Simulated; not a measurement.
```yaml
crystal:
  lattice:
    - [3.76366, 0.00000, 0.00000]
    - [-1.88183, 3.25943, 0.00000]
    - [0.00000, 0.00000, 4.50967]
  atoms:
    - { symbol: Ca, position: [0.33333, 0.66667, 0.25000] }
    - { symbol: Ca, position: [0.66667, 0.33333, 0.75000] }
    - { symbol: O, position: [0.66667, 0.33333, 0.25000] }
    - { symbol: O, position: [0.33333, 0.66667, 0.75000] }
```

Space group P6₃/mmc; started from the h-MgO (five-fold) prototype, which need not be the ambient phase; changed on purpose from its base cell (hydrostatic strain -5.5%); computed pressure about 23 GPa in this cell.

Method: DFT, HSE06, plane waves, PAW.

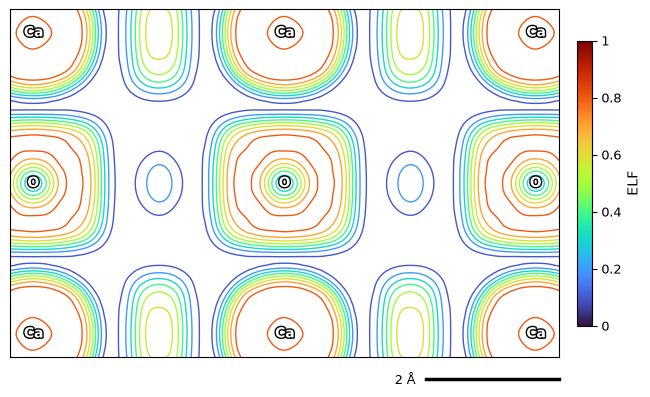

CaO. Electron localisation function on the (100) plane of the conventional cell.

In a PAW calculation such maps are meaningful between the atoms, not at the nuclei.

> What does the map show?

- The section cuts through Ca and O sites.
- Ca–O (2.25 Å): the ELF peaks at about 0.85 in the valence shell of O, 0.6 Å from its nucleus, and drops to about 0.10 between the two atoms; a largely ionic contact.
- The features right at Ca lie inside the PAW spheres, where the map follows smoothed inner orbitals and isn't to be read closely.

Timing: the HSE06 single point behind this (4 atoms in its input) took 31 s of wall time on 4 threads (processor not recorded). Launch command: `dft run input.yaml --threads 4 --pin off --max-ram 3686MiB --backend cpu --events-out ev --progress --plain --runs-dir out`. The program was a development build.
